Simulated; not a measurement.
SnO2: band-structure calculation

- system: SnO2 (P-3m1, 3 atoms in the cell)
- method: DFT PBE, scalar-relativistic, plane waves, PAW, no spin polarisation

The structure was made by a generator, so it may or may not be a known phase. Figures and captions count atoms from 1; the log counts them from 0 in places.

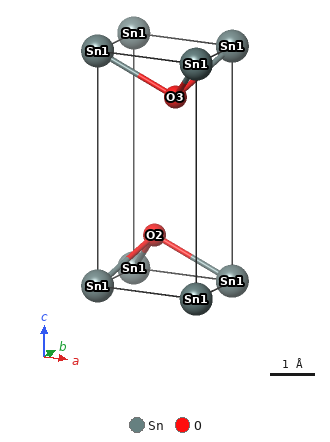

**Figure 1.** The structure as given in the input (ball-and-stick view of the cell of the calculation, seen slightly off an axis; atoms are numbered from 1 in the order of the input). An atom can appear more than once, as a periodic image. Near neighbours in the periodic cell (some may lie outside the picture): Sn has 6 O at 2.12 Å; O has 3 Sn at 2.12 Å.

### Results in brief

- outcome: converged
- space group (tolerance 0.01 Å): P-3m1 (164)
- electrons treated: 26
- free energy: −7158.5270 eV
- Fermi energy: 5.374 eV
- gap on the k-point mesh: 2.30 eV
- gap on the band path: 2.29 eV
- pressure: 0.02 GPa
- largest force (length of the vector): 0.001 eV/Å
- hardware: 1 thread of Arm Neoverse V1, 24 GiB of memory available, shared host
- wall time: 39 s
- peak memory: 0.41 GiB

### Input
```yaml
crystal:
  lattice:
    - [3.227795624, 0.0, 0.0]
    - [-1.613897812, 2.7953530086, 0.0]
    - [0.0, 0.0, 5.4898739544]
  atoms:
    - { symbol: Sn, position: [0.0, 0.0, 0.0] }
    - { symbol: O, position: [0.3333333333, 0.6666666667, 0.184288327] }
    - { symbol: O, position: [0.6666666667, 0.3333333333, 0.815711673] }
basis:
  ecutwfc: 420
kpoints:
  mp_grid: { grid: [12, 12, 6] }
  band_path:
    path:
      - [[0.0, 0.0, 0.0], [0.5, 0.0, 0.0], [0.33333333, 0.33333333, 0.0], [0.0, 0.0, 0.0], [0.0, 0.0, 0.5], [0.5, 0.0, 0.5], [0.33333333, 0.33333333, 0.5], [0.0, 0.0, 0.5]]
      - [[0.5, 0.0, 0.5], [0.5, 0.0, 0.0]]
      - [[0.33333333, 0.33333333, 0.5], [0.33333333, 0.33333333, 0.0]]
    npoints: 14
hamiltonian:
  xc: pbe
scf:
  occupations: { method: gaussian, width: 0.02 }
  n_extra_bands: 7
output:
  forces: true
  stress: true
  eigenvalues: true
  populations: true
  dos: { projected: true, de: 0.02, nscf_kmesh: { grid: [18, 18, 9] } }
  bader: true
  write_density: true
  write_potential: true
  elf: true
  volumetric_format: npy
```

Command:
```bash
dft run input.yaml --threads 1 --pin off --max-ram 2560MiB --backend cpu --events-out ev --progress --plain --runs-dir out
```

### Output
```
scf.n_extra_bands = 7 over 13 filled bands (N_el = 26.0): the run solves 20 bands
Engine: dft, aarch64-unknown-linux-gnu
Pseudopotentials: kind: paw
Pseudopotential: Sn, paw, valence charge 14, recommended cutoff 420 eV (normal), Sn.paw
Pseudopotential: O, paw, valence charge 6, recommended cutoff 420 eV (normal), O.paw
Functional definition: PBE
  parameter kappa = 0.804
  parameter beta = 0.06672455060314922
  exchange = pbe_x(kappa = kappa, mu = beta*pi^2/3)
  correlation = pbe_c(beta = beta)
Crystal: 3 atoms, lattice volume = 49.534 Å³
Basis set: ecut = 420 eV, 979 PW (Γ), exchange–correlation on 48×48×80 points (8 copies of the dense FFT grid, shifted against one another)
Bands: 20, of which v1, the nominal top of the filled ones, is band 13 counted from 1 (12 counted from 0)
Symmetry: 12 space group operations
Space group: P-3m1 (ITA 164), of the structure as read, at distance tolerance 3.7e-5 Å
k-points: 100 of 864
Non-local potential: Sn, projectors of the file, l = 0: 2, l = 1: 2, l = 2: 2, l = 3: 2
Non-local potential: O, projectors of the file, l = 0: 2, l = 1: 2, l = 2: 1
PAW form: soft (Blöchl's): semilocal exchange-correlation on the pseudo side does not see the compensation charge
PAW one-centre angular grid: Sn, 590 points (default); XC on 64 Gauss nodes
PAW one-centre angular grid: O, 110 points (default); XC on 64 Gauss nodes
Initial density: superposition of atomic densities (neutral atoms: chi_scale 0, normalization atom), corrected by the library's trained network
Initial wavefunctions: pseudopotential atomic-orbital guess
Functional: x = pbe(κ = 0.804, μ = 0.2195149727645171), c = pbe(β = 0.06672455060314922)
SCF iter   1: F=—  HF=-7158.527211 eV  |F-HF|=—  |Δ(HF+E_count)|=         —  Δρ=2.33e-3  dr2=1.68e-3  ethr=1.77e-3  ⟨swp⟩=6.2  Hψ=10825  notcnv=0
preconditioner: auto → none  [insulator: Δε(μ)=2.300 eV  Ē_g=21.683 eV  σ=0.020 eV  W_gap=1.00  n_scr=10 (ndim 8)  ℏωp=26.9 eV  f_vac=0.265  D(μ)=0.00/eV (n_scr^D=0)  ε∞_Penn≈2.5]
SCF iter   2: F=—  HF=-7158.526832 eV  |F-HF|=—  |Δ(HF+E_count)|=   3.78e-4  Δρ=1.07e-3  dr2=1.74e-4  ethr=6.47e-6  ⟨swp⟩=2.0  Hψ=4644  notcnv=0  defer=147
SCF iter   3: F=—  HF=-7158.526967 eV  |F-HF|=—  |Δ(HF+E_count)|=   1.35e-4  Δρ=3.81e-4  dr2=3.69e-5  ethr=6.70e-7  ⟨swp⟩=2.0  Hψ=3399  notcnv=0  defer=147
SCF iter   4: F=—  HF=-7158.527016 eV  |F-HF|=—  |Δ(HF+E_count)|=   4.82e-5  Δρ=2.12e-4  dr2=1.53e-5  ethr=1.42e-7  ⟨swp⟩=2.0  Hψ=2595  notcnv=0  defer=147
SCF iter   5: F=—  HF=-7158.527015 eV  |F-HF|=—  |Δ(HF+E_count)|=   1.11e-6  Δρ=3.51e-5  dr2=3.17e-7  ethr=5.90e-8  ⟨swp⟩=2.0  Hψ=2376  notcnv=0  defer=147
SCF iter   6: F=-7158.527015 eV  HF=-7158.527015 eV  |F-HF|=1.13e-8  |Δ(HF+E_count)|=   5.36e-7  Δρ=6.51e-6  dr2=9.75e-9  ethr=3.85e-10  ⟨swp⟩=13.2  Hψ=15037  notcnv=0
SCF 1 converged in 6 iterations: F = -7158.527015 eV  dr2 = 9.75e-9
  greatest PAW one-centre occupation: 0.996 electrons in one spin orbital (limit 2), on the Sn atom at site 0 (counted from 0), in its partial waves of l = 2
NSCF: frozen V_eff on 129 k-points
NSCF: frozen V_eff on 293 k-points
SCF converged after 6 iterations
Free energy (F): -7158.527015 eV
Harris-Foulkes:  -7158.527015 eV  (|F-HF|=1.13e-8)
Internal energy: -7158.527015 eV  (E = F + TS)
E sigma→0 (E₀):  -7158.527015 eV
Fermi energy:    5.373559 eV
--- Per-component energies (eV) ---
  E_band       = -178.245265
  E_kinetic    = 537.629617
  E_local      = -2548.517487  (includes V_loc(G=0)·N_el)
  E_nonlocal   = 66.360408
  E_hartree    = 1244.758017
  E_xc         = -526.993416
  E_vxc        = -281.137666  (∫ρ·V_xc dr)
  E_paw        = -4462.353007  (= ΣΔE_a)
  E_vpaw       = -442.101724  (= ΣTr[D̂ρ^β])
  E_aug_tail   = 0.004817  (compensation charges beyond the density's cutoff)
  E_ewald      = -1469.415964
  E_smearing   = -0.000000  (= −TS)
  E_closure    = -0.000000  (closes the sum)
  Σ components = -7158.527015   (vs F -7158.527015, Δ=0.00e0)
--- Forces (eV/Å), atoms counted from 1 ---
  atom   1  Sn     0.00000000     0.00000000     0.00000000
  atom   2  O     -0.00000000     0.00000000    -0.00069915
  atom   3  O     -0.00000000    -0.00000000     0.00069915
  max |Σ_I F_I| component: 3.70e-17 eV/Å
--- Stress (GPa, compression-positive) ---
        0.018389       0.000000      -0.000000
        0.000000       0.018389      -0.000000
       -0.000000       0.000000       0.022208
  P = ⅓ Tr σ = 0.0197 GPa (0.197 kbar)
--- Band table (eV; the first three rows and the last of 100) ---
  k-point 0: bands = ["-15.6619", "-15.4568", "-15.4568", "-15.2687", "-15.2687", "-13.5571", "-11.8473", "0.5856", "3.0543", "3.0543", "3.4819", "3.4819", "3.8971", "6.5237", "10.1164", "14.2639", "15.5359", "15.5359", "20.7785", "21.7573"]
  k-point 1: bands = ["-15.6618", "-15.4568", "-15.4568", "-15.2687", "-15.2687", "-13.5528", "-11.8541", "0.6226", "3.0530", "3.0530", "3.4843", "3.4843", "3.7644", "6.6920", "10.0634", "14.2895", "15.5325", "15.5325", "20.6319", "21.6852"]
  k-point 2: bands = ["-15.6617", "-15.4568", "-15.4568", "-15.2687", "-15.2687", "-13.5439", "-11.8680", "0.7015", "3.0494", "3.0494", "3.4883", "3.4883", "3.5225", "7.0146", "9.9419", "14.3521", "15.5250", "15.5250", "20.1446", "21.5511"]
  k-point 99: bands = ["-15.8750", "-15.8750", "-15.2910", "-15.2910", "-15.2670", "-11.3086", "-11.3086", "-2.0824", "0.6865", "0.6865", "1.6484", "4.1249", "4.1249", "10.4443", "13.6936", "14.5320", "14.5320", "17.0235", "17.0235", "19.5141"]
--- Löwdin populations: 3 sites ---
  site symbol       q [e]
     0     Sn     12.3172
     1      O      6.7691
     2      O      6.7691
  spilling = 0.005561 (of n_electrons = 26.000000)
--- Bader charges: 3 sites ---
  site symbol  charge [e]  shift [e]
     0     Sn      2.3598     0.0121
     1      O     -1.1799     0.0061
     2      O     -1.1799     0.0061
  estimated error of the sums over rays = 2.3e-4 e
```

### File bader_charges.tsv
```
# site	symbol	x_ang	y_ang	z_ang	partial_charge_e	electrons	volume_ang3	relative_density_drop	shared_charge_e	partial_wave_shift_e
# quadrature_error_electrons = 2.3e-4
0	Sn	0.0000	0.0000	0.0000	2.35975	47.64025	11.63	-	2.35975	0.01210
1	O	0.0000	1.8636	1.0117	-1.17987	9.17987	17.29	-	-1.17987	0.00605
2	O	1.6139	0.9318	4.4782	-1.17988	9.17988	17.29	-	-1.17988	0.00605
```

### File populations.tsv
```
# site	symbol	l	j	q
# orbitals = lowdin
# n_electrons = 26.000000
# spilling = 0.005561
0	Sn	0_5S	-	0.936057
0	Sn	1_5P	-	1.386227
0	Sn	2_4D	-	9.994965
1	O	0_2S	-	1.775550
1	O	1_2P	-	4.993530
2	O	0_2S	-	1.775550
2	O	1_2P	-	4.993530
```

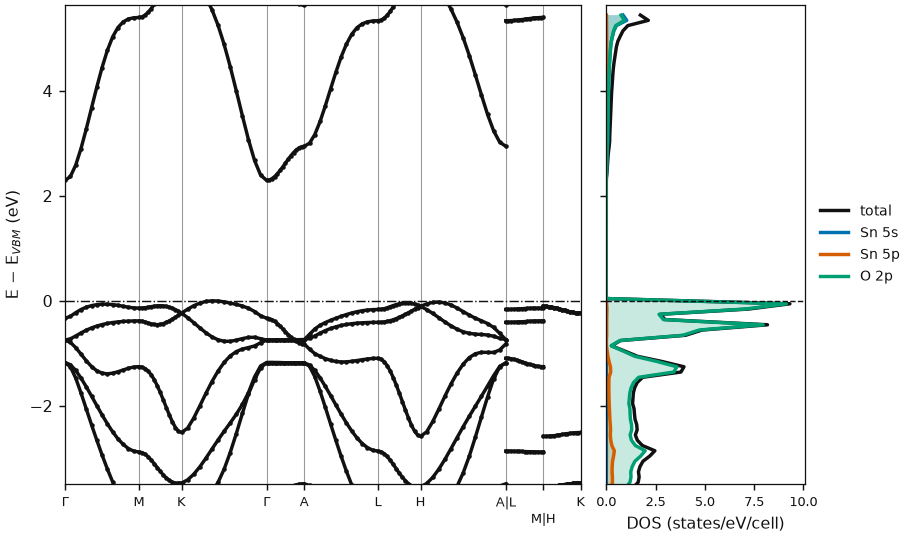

**Figure 2.** Band structure along Γ–M–K–Γ–A–L–H–A|L–M|H–K and density of states (projected on Löwdin-orthogonalised atomic shells), with energies from the valence-band top. There is a gap of 2.29 eV on this path, indirect, from between K and Γ to Γ.

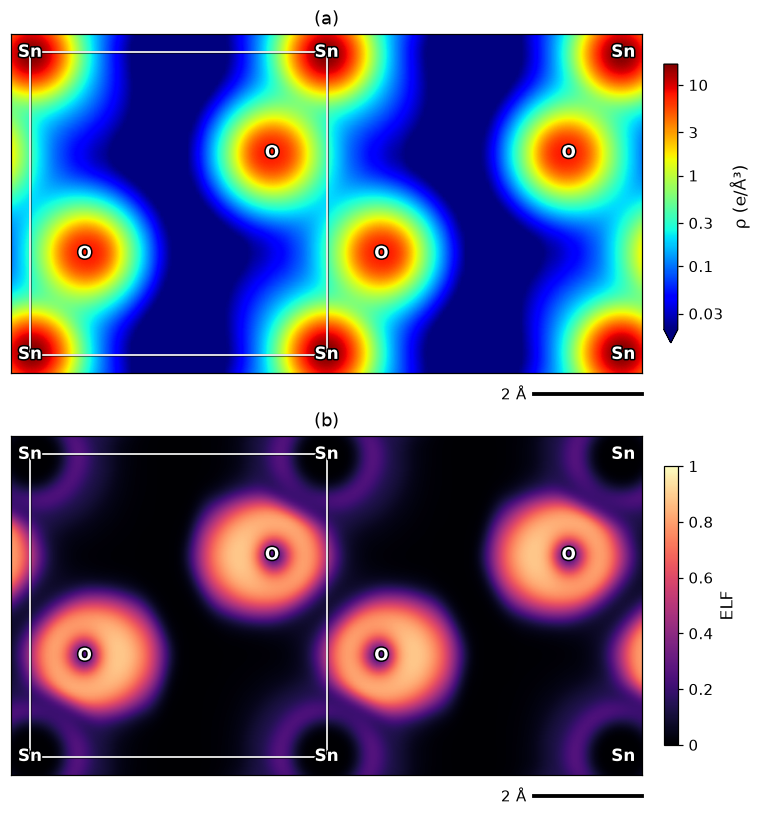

**Figure 3.** (a) valence charge density (pseudo); (b) ELF on the (110) plane of the conventional cell. The section cuts through Sn and O sites. Sn–O (2.12 Å): ρ is about 0.6 e/Å³ halfway; the ELF is about 0.25 at the midpoint. Away from the nuclei the density in this plane falls to 0.003 e/Å³ at its lowest. The plotted fields are those of the smooth pseudo-waves, so they aren't physical inside the PAW spheres.

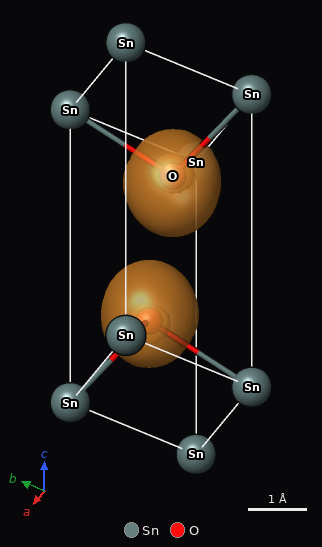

**Figure 4.** Isosurface of the electron localisation function at 0.7 (orange), seen at an oblique angle. Core shells and regions of very low density are left out. Sticks mark near contacts. The outline is the cell set on symmetry axes. Values along some short contacts: Sn–O (2.12 Å): the ELF is about 0.25 at the midpoint.

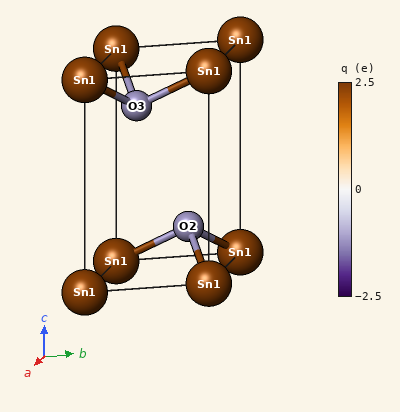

**Figure 5.** Bader charges, as the colour of each atom (ball-and-stick view of the cell of the calculation, seen slightly off an axis; atoms are numbered from 1 in the order of the input). By element: Sn +2.36 and O −1.18 e.
